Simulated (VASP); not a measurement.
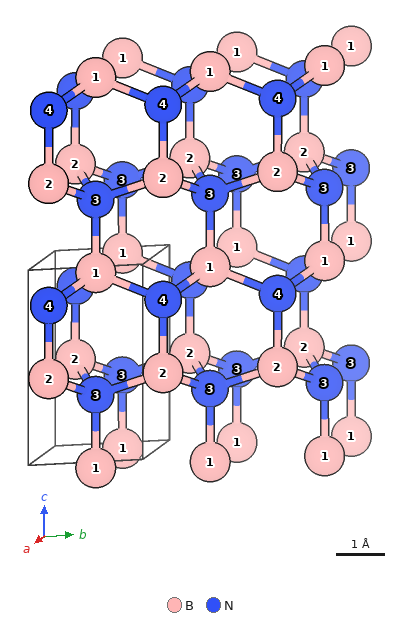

Figure 1. The structure as given in the input (ball-and-stick view of the cell of the calculation, repeated 2 × 3 × 2, seen slightly off an axis; atoms are numbered from 1 in the order of the input).

Run report: BN, band-structure calculation

- system: BN (Cmc2₁, 4 atoms in the cell)
- method: DFT, r2SCAN, plane waves, PAW (VASP 6.6.1)

The structure was built on a prototype by a generator. The geometry comes from this level: r2SCAN (a point of a series of strains). It belongs to a series of runs on one base structure; here: uniaxial_x strain +1.5%.

OSZICAR:
```
N       E                     dE             d eps       ncg     rms          rms(c)
DAV:   1     0.317354546859E+02    0.31735E+02   -0.85977E+03  5528   0.100E+03
DAV:   2    -0.424241130361E+02   -0.74160E+02   -0.69310E+02  7944   0.235E+02
DAV:   3    -0.447319118635E+02   -0.23078E+01   -0.23022E+01  6344   0.377E+01
DAV:   4    -0.447376372783E+02   -0.57254E-02   -0.57251E-02  6776   0.216E+00
DAV:   5    -0.447376531959E+02   -0.15918E-04   -0.15918E-04  6200   0.105E-01    0.926E+00
DAV:   6    -0.382541969730E+02    0.64835E+01   -0.16723E+00  6824   0.109E+01    0.494E+00
DAV:   7    -0.382551878566E+02   -0.99088E-03   -0.52165E-01  7208   0.566E+00    0.260E+00
DAV:   8    -0.382564503243E+02   -0.12625E-02   -0.33632E-02  6728   0.184E+00    0.326E-01
DAV:   9    -0.382536769261E+02    0.27734E-02   -0.44657E-03  6976   0.861E-01    0.101E-01
DAV:  10    -0.382538485439E+02   -0.17162E-03   -0.77466E-04  5856   0.231E-01    0.817E-02
DAV:  11    -0.382538142413E+02    0.34303E-04   -0.71590E-05  5816   0.914E-02    0.156E-02
DAV:  12    -0.382538165667E+02   -0.23254E-05   -0.14075E-05  6984   0.345E-02    0.433E-03
DAV:  13    -0.382538173873E+02   -0.82053E-06   -0.25430E-07  6048   0.457E-03    0.267E-03
DAV:  14    -0.382538174024E+02   -0.15109E-07   -0.23283E-08  2760   0.190E-03
   1 F= -.38253817E+02 E0= -.38253817E+02  d E =-.805366E-76
       N       E                     dE             ncg
DAV:   1     0.343746661105E+04   -0.40359E+04      256
DAV:   2     0.289255055971E+04   -0.54492E+03      376
DAV:   3     0.287710218409E+04   -0.15448E+02      264
DAV:   4     0.287707103650E+04   -0.31148E-01      336
DAV:   5     0.287707093954E+04   -0.96962E-04      264
DAV:   6     0.287707093904E+04   -0.50060E-06      336
DAV:   7     0.287707093904E+04   -0.29636E-08      200
```

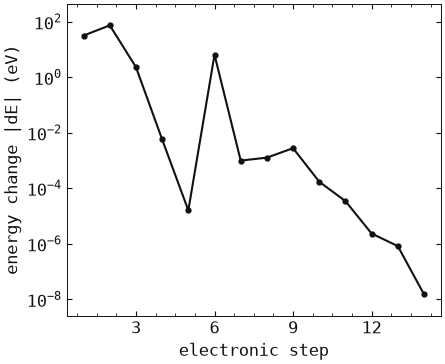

Figure 2. Convergence of the self-consistent field: energy change |dE| against the electronic step. It takes 14 electronic steps. The density is held fixed in the first few steps, and dE rises again when its update begins.

Parts of OUTCAR:
```
k-points           NKPTS =    172   k-points in BZ     NKDIM =    172   number of bands    NBANDS=     16

   NELECT =      16.0000    total number of electrons

   dimension x,y,z NGX =    20 NGY =   20 NGZ =   32
   dimension x,y,z NGXF=    40 NGYF=   40 NGZF=   64

  energy-cutoff  :      520.00
  volume of cell :       23.94
      direct lattice vectors                 reciprocal lattice vectors
     2.582109253  0.000000000  0.000000000     0.387280282  0.226950321  0.000000000
    -1.291054626  2.203125328  0.000000000    -0.000000000  0.453900642  0.000000000
     0.000000000  0.000000000  4.207815338     0.000000000  0.000000000  0.237653015

 k-points in reciprocal lattice and weights: KPOINTS created by Atomic Simulation Env
   0.00000000  0.00000000  0.00000000       0.001
   0.08333333  0.00000000  0.00000000       0.005
   0.16666667 -0.00000000  0.00000000       0.005
   0.25000000  0.00000000  0.00000000       0.005
   0.33333333  0.00000000  0.00000000       0.005
   0.41666667  0.00000000  0.00000000       0.005
   0.50000000  0.00000000  0.00000000       0.002
  -0.00000000  0.08333333  0.00000000       0.002
   0.08333333  0.08333333  0.00000000       0.005
   0.16666667  0.08333333  0.00000000       0.005
   0.25000000  0.08333333  0.00000000       0.005
   0.33333333  0.08333333  0.00000000       0.005
   0.41666667  0.08333333  0.00000000       0.005
   0.50000000  0.08333333  0.00000000       0.005
  -0.41666667  0.08333333  0.00000000       0.005
  -0.33333333  0.08333333  0.00000000       0.005
  -0.25000000  0.08333333  0.00000000       0.005
  -0.16666667  0.08333333  0.00000000       0.002
  -0.00000000  0.16666667  0.00000000       0.002
   0.08333333  0.16666667  0.00000000       0.005
   0.16666667  0.16666667  0.00000000       0.005
   0.25000000  0.16666667  0.00000000       0.005
   0.33333333  0.16666667  0.00000000       0.005
   0.41666667  0.16666667  0.00000000       0.005
   0.50000000  0.16666667  0.00000000       0.005
  -0.41666667  0.16666667  0.00000000       0.005
  -0.33333333  0.16666667  0.00000000       0.002
  -0.00000000  0.25000000  0.00000000       0.002
   0.08333333  0.25000000  0.00000000       0.005
   0.16666667  0.25000000  0.00000000       0.005
   0.25000000  0.25000000  0.00000000       0.005
   0.33333333  0.25000000  0.00000000       0.005
   0.41666667  0.25000000  0.00000000       0.005
   0.50000000  0.25000000  0.00000000       0.002
  -0.00000000  0.33333333  0.00000000       0.002
   0.08333333  0.33333333  0.00000000       0.005
   0.16666667  0.33333333  0.00000000       0.005
   0.25000000  0.33333333  0.00000000       0.005
   0.33333333  0.33333333  0.00000000       0.002
  -0.00000000  0.41666667  0.00000000       0.002
   0.08333333  0.41666667  0.00000000       0.005
   0.16666667  0.41666667  0.00000000       0.002
  -0.00000000  0.50000000  0.00000000       0.001
   0.00000000  0.00000000  0.16666667       0.002
   0.08333333  0.00000000  0.16666667       0.009
   0.16666667 -0.00000000  0.16666667       0.009
   0.25000000  0.00000000  0.16666667       0.009
   0.33333333  0.00000000  0.16666667       0.009
   0.41666667  0.00000000  0.16666667       0.009
   0.50000000  0.00000000  0.16666667       0.005
  -0.00000000  0.08333333  0.16666667       0.005
   0.08333333  0.08333333  0.16666667       0.009
   0.16666667  0.08333333  0.16666667       0.009
   0.25000000  0.08333333  0.16666667       0.009
   0.33333333  0.08333333  0.16666667       0.009
   0.41666667  0.08333333  0.16666667       0.009
   0.50000000  0.08333333  0.16666667       0.009
  -0.41666667  0.08333333  0.16666667       0.009
  -0.33333333  0.08333333  0.16666667       0.009
  -0.25000000  0.08333333  0.16666667       0.009
  -0.16666667  0.08333333  0.16666667       0.005
  -0.00000000  0.16666667  0.16666667       0.005
   0.08333333  0.16666667  0.16666667       0.009
   0.16666667  0.16666667  0.16666667       0.009
   0.25000000  0.16666667  0.16666667       0.009
   0.33333333  0.16666667  0.16666667       0.009
   0.41666667  0.16666667  0.16666667       0.009
   0.50000000  0.16666667  0.16666667       0.009
  -0.41666667  0.16666667  0.16666667       0.009
  -0.33333333  0.16666667  0.16666667       0.005
  -0.00000000  0.25000000  0.16666667       0.005
   0.08333333  0.25000000  0.16666667       0.009
   0.16666667  0.25000000  0.16666667       0.009
   0.25000000  0.25000000  0.16666667       0.009
   0.33333333  0.25000000  0.16666667       0.009
   0.41666667  0.25000000  0.16666667       0.009
   0.50000000  0.25000000  0.16666667       0.005
  -0.00000000  0.33333333  0.16666667       0.005
   0.08333333  0.33333333  0.16666667       0.009
   0.16666667  0.33333333  0.16666667       0.009
   0.25000000  0.33333333  0.16666667       0.009
   0.33333333  0.33333333  0.16666667       0.005
  -0.00000000  0.41666667  0.16666667       0.005
   0.08333333  0.41666667  0.16666667       0.009
   0.16666667  0.41666667  0.16666667       0.005
  -0.00000000  0.50000000  0.16666667       0.002
   0.00000000  0.00000000  0.33333333       0.002
   0.08333333  0.00000000  0.33333333       0.009
   0.16666667 -0.00000000  0.33333333       0.009
   0.25000000  0.00000000  0.33333333       0.009
   0.33333333  0.00000000  0.33333333       0.009
   0.41666667  0.00000000  0.33333333       0.009
   0.50000000  0.00000000  0.33333333       0.005
  -0.00000000  0.08333333  0.33333333       0.005
   0.08333333  0.08333333  0.33333333       0.009
   0.16666667  0.08333333  0.33333333       0.009
   0.25000000  0.08333333  0.33333333       0.009
   0.33333333  0.08333333  0.33333333       0.009
   0.41666667  0.08333333  0.33333333       0.009
   0.50000000  0.08333333  0.33333333       0.009
  -0.41666667  0.08333333  0.33333333       0.009
  -0.33333333  0.08333333  0.33333333       0.009
  -0.25000000  0.08333333  0.33333333       0.009
  -0.16666667  0.08333333  0.33333333       0.005
  -0.00000000  0.16666667  0.33333333       0.005
   0.08333333  0.16666667  0.33333333       0.009
   0.16666667  0.16666667  0.33333333       0.009
   0.25000000  0.16666667  0.33333333       0.009
   0.33333333  0.16666667  0.33333333       0.009
   0.41666667  0.16666667  0.33333333       0.009
   0.50000000  0.16666667  0.33333333       0.009
  -0.41666667  0.16666667  0.33333333       0.009
  -0.33333333  0.16666667  0.33333333       0.005
  -0.00000000  0.25000000  0.33333333       0.005
   0.08333333  0.25000000  0.33333333       0.009
   0.16666667  0.25000000  0.33333333       0.009
   0.25000000  0.25000000  0.33333333       0.009
   0.33333333  0.25000000  0.33333333       0.009
   0.41666667  0.25000000  0.33333333       0.009
   0.50000000  0.25000000  0.33333333       0.005
  -0.00000000  0.33333333  0.33333333       0.005
   0.08333333  0.33333333  0.33333333       0.009
   0.16666667  0.33333333  0.33333333       0.009
   0.25000000  0.33333333  0.33333333       0.009
   0.33333333  0.33333333  0.33333333       0.005
  -0.00000000  0.41666667  0.33333333       0.005
   0.08333333  0.41666667  0.33333333       0.009
   0.16666667  0.41666667  0.33333333       0.005
  -0.00000000  0.50000000  0.33333333       0.002
   0.00000000  0.00000000  0.50000000       0.001
   0.08333333  0.00000000  0.50000000       0.005
   0.16666667 -0.00000000  0.50000000       0.005
   0.25000000  0.00000000  0.50000000       0.005
   0.33333333  0.00000000  0.50000000       0.005
   0.41666667  0.00000000  0.50000000       0.005
   0.50000000  0.00000000  0.50000000       0.002
  -0.00000000  0.08333333  0.50000000       0.002
   0.08333333  0.08333333  0.50000000       0.005
   0.16666667  0.08333333  0.50000000       0.005
   0.25000000  0.08333333  0.50000000       0.005
   0.33333333  0.08333333  0.50000000       0.005
   0.41666667  0.08333333  0.50000000       0.005
   0.50000000  0.08333333  0.50000000       0.005
  -0.41666667  0.08333333  0.50000000       0.005
  -0.33333333  0.08333333  0.50000000       0.005
  -0.25000000  0.08333333  0.50000000       0.005
  -0.16666667  0.08333333  0.50000000       0.002
  -0.00000000  0.16666667  0.50000000       0.002
   0.08333333  0.16666667  0.50000000       0.005
   0.16666667  0.16666667  0.50000000       0.005
   0.25000000  0.16666667  0.50000000       0.005
   0.33333333  0.16666667  0.50000000       0.005
   0.41666667  0.16666667  0.50000000       0.005
   0.50000000  0.16666667  0.50000000       0.005
  -0.41666667  0.16666667  0.50000000       0.005
  -0.33333333  0.16666667  0.50000000       0.002
  -0.00000000  0.25000000  0.50000000       0.002
   0.08333333  0.25000000  0.50000000       0.005
   0.16666667  0.25000000  0.50000000       0.005
   0.25000000  0.25000000  0.50000000       0.005
   0.33333333  0.25000000  0.50000000       0.005
   0.41666667  0.25000000  0.50000000       0.005
   0.50000000  0.25000000  0.50000000       0.002
  -0.00000000  0.33333333  0.50000000       0.002
   0.08333333  0.33333333  0.50000000       0.005
   0.16666667  0.33333333  0.50000000       0.005
   0.25000000  0.33333333  0.50000000       0.005
   0.33333333  0.33333333  0.50000000       0.002
  -0.00000000  0.41666667  0.50000000       0.002
   0.08333333  0.41666667  0.50000000       0.005
   0.16666667  0.41666667  0.50000000       0.002
  -0.00000000  0.50000000  0.50000000       0.001

 E-fermi :   7.4119

 k-point     1 :       0.0000    0.0000    0.0000
  band No.  band energies     occupation
      1     -14.0761      2.00000
      2      -9.8394      2.00000
      3      -3.9309      2.00000
      4       4.9384      2.00000
      5       5.0639      2.00000
      6       6.9964      2.00000
      7       7.1863      2.00000
      8       7.2841      2.00000
      9      16.0650      0.00000
     10      16.2180      0.00000
     11      16.7053      0.00000
     12      17.1936      0.00000
     13      18.4258      0.00000
     14      19.7801      0.00000
     15      20.0302      0.00000
     16      24.5772      0.00000

 k-point     2 :       0.0833    0.0000    0.0000
  band No.  band energies     occupation
      1     -13.9234      2.00000
      2      -9.7247      2.00000
      3      -3.7793      2.00000
      4       4.2454      2.00000
      5       4.7545      2.00000
      6       6.6081      2.00000
      7       6.8407      2.00000
      8       7.1088      2.00000
      9      15.9500      0.00000
     10      16.5064      0.00000
     11      16.9263      0.00000
     12      17.6608      0.00000
     13      18.9841      0.00000
     14      19.8846      0.00000
     15      20.4293      0.00000
     16      24.3020      0.00000

 k-point     3 :       0.1667   -0.0000    0.0000
  band No.  band energies     occupation
      1     -13.4707      2.00000
      2      -9.3979      2.00000
      3      -3.3307      2.00000
      4       2.5298      2.00000
      5       4.0888      2.00000
      6       5.1433      2.00000
      7       6.3616      2.00000
      8       6.6852      2.00000
      9      15.5707      0.00000
     10      17.2397      0.00000
     11      17.3036      0.00000
     12      18.7269      0.00000
     13      19.6154      0.00000
     14      20.7724      0.00000
     15      21.6210      0.00000
     16      23.4798      0.00000

 k-point     4 :       0.2500    0.0000    0.0000
  band No.  band energies     occupation
      1     -12.7376      2.00000
      2      -8.9267      2.00000
      3      -2.6070      2.00000
      4       0.5173      2.00000
      5       3.3155      2.00000
      6       3.3450      2.00000
      7       5.5772      2.00000
      8       6.1370      2.00000
      9      15.1479      0.00000
     10      17.3977      0.00000
     11      17.9818      0.00000
     12      19.0025      0.00000
     13      20.1969      0.00000
     14      22.0932      0.00000
     15      23.1366      0.00000
     16      23.4945      0.00000

 k-point     5 :       0.3333    0.0000    0.0000
  band No.  band energies     occupation
      1     -11.7710      2.00000
      2      -8.4832      2.00000
      3      -1.6630      2.00000
      4      -1.2609      2.00000
      5       1.5053      2.00000
      6       2.7139      2.00000
      7       4.5283      2.00000
      8       5.6336      2.00000
      9      14.8078      0.00000
     10      16.8008      0.00000
     11      18.4058      0.00000
     12      19.5401      0.00000
     13      19.8999      0.00000
     14      23.4126      0.00000
     15      24.0103      0.00000
     16      24.6539      0.00000

 [... the levels of 166 k-points are left out ...]

 k-point   172 :      -0.0000    0.5000    0.5000
  band No.  band energies     occupation
      1      -9.1359      2.00000
      2      -9.1359      2.00000
      3      -3.0242      2.00000
      4      -3.0242      2.00000
      5       3.1996      2.00000
      6       3.1996      2.00000
      7       3.6248      2.00000
      8       3.6248      2.00000
      9      14.2561      0.00000
     10      14.2561      0.00000
     11      17.8410      0.00000
     12      17.8410      0.00000
     13      22.3193      0.00000
     14      22.3193      0.00000
     15      24.6476      0.00000
     16      24.6476      0.00000

  Total       -1.9259218     -0.1299287      0.0288525     -0.0000000      0.0000000      0.0000000
  in kB     -128.9076645     -8.6965165      1.9311853     -0.0000000      0.0000000      0.0000000
  external PRESSURE =     -45.2243319 kB  Pullay stress =       0.0000000 kB

 POSITION                                       TOTAL-FORCE (eV/Angst)
 -----------------------------------------------------------------------------------
     -0.00000      1.46972      0.00075         0.000000     -0.002769      0.001069
      1.29105      0.73340      2.10465        -0.000000      0.002769      0.001069
     -0.00000      1.46605      1.57718         0.000000     -0.002719     -0.001069
      1.29105      0.73707      3.68109        -0.000000      0.002719     -0.001069
 -----------------------------------------------------------------------------------
    total drift:                                0.000000     -0.000000     -0.002354

  FREE ENERGIE OF THE ION-ELECTRON SYSTEM (eV)
  ---------------------------------------------------
  free  energy   TOTEN  =       -38.2538174024 eV

  energy  without entropy=      -38.2538174024  energy(sigma->0) =      -38.25381740
```

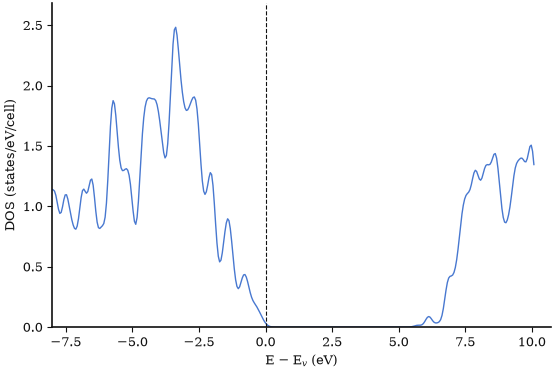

Figure 3. Density of states (the curve is built from the levels of the k mesh with Gaussians 0.3 eV wide, which also blur the band edges), with energies from the valence-band top. There is a gap of 5.72 eV on the k-point mesh. Small ripples come from the finite k-point mesh.

This output came from the following input.

INCAR:
```
ENCUT = 520.000000
SIGMA = 0.010000
EDIFF = 1.00e-07
ALGO = Normal
METAGGA = R2SCAN
PREC = Accurate
IBRION = -1
ISIF = 2
ISMEAR = 0
NBANDS = 16
NELM = 120
NSW = 0
LASPH = .TRUE.
LCHARG = .TRUE.
LELF = .TRUE.
LWAVE = .FALSE.
LREAL = .FALSE.
```

KPOINTS:
```
KPOINTS created by Atomic Simulation Environment
0
Gamma
12 12 6
0 0 0
```

KPOINTS_OPT:
```
special points
8
Reciprocal
0.0000000000 0.0000000000 0.0000000000 1
0.5000000000 0.0000000000 0.0000000000 1
0.3333333333 0.3333333333 0.0000000000 1
0.0000000000 0.0000000000 0.5000000000 1
0.5000000000 0.0000000000 0.5000000000 1
0.3333333333 0.3333333333 0.5000000000 1
0.1000000000 0.0000000000 0.0000000000 1
0.3307290000 0.3333330000 0.0000000000 1
```

POSCAR:
```
B  N
 1.0000000000000000
     2.5821092527000000    0.0000000000293005    0.0000000000000000
    -1.2910546263750000    2.2031253281853500    0.0000000000000000
     0.0000000000000000    0.0000000000000000    4.2078153384999997
 B   N
   2   2
Cartesian
 -0.0000000000166780  1.4697206491773263  0.0007465638077173
  1.2910546263416778  0.7334046790373242  2.1046542330577171
 -0.0000000000166361  1.4660538675610773  1.5771841881297826
  1.2910546263416358  0.7370714606535732  3.6810918573797822
```

Command:
```bash
mpirun -np 1 vasp_std
```

Results in brief:

| quantity | value |
| --- | --- |
| outcome | converged |
| space group (tolerance 0.01 Å) | Cmc2₁ (36) |
| electrons treated | 16 |
| free energy | −38.2538 eV |
| Fermi energy | 7.412 eV |
| band gap | 5.72 eV |
| pressure | −4.52 GPa |
| largest force (length of the vector) | 0.003 eV/Å |
| hardware | 1 CPU thread, shared host |
| wall time | 3 min |
| peak memory | 0.21 GiB |

Hardware: one MPI rank of Intel Xeon Platinum 8488C. The machine was shared with other jobs.
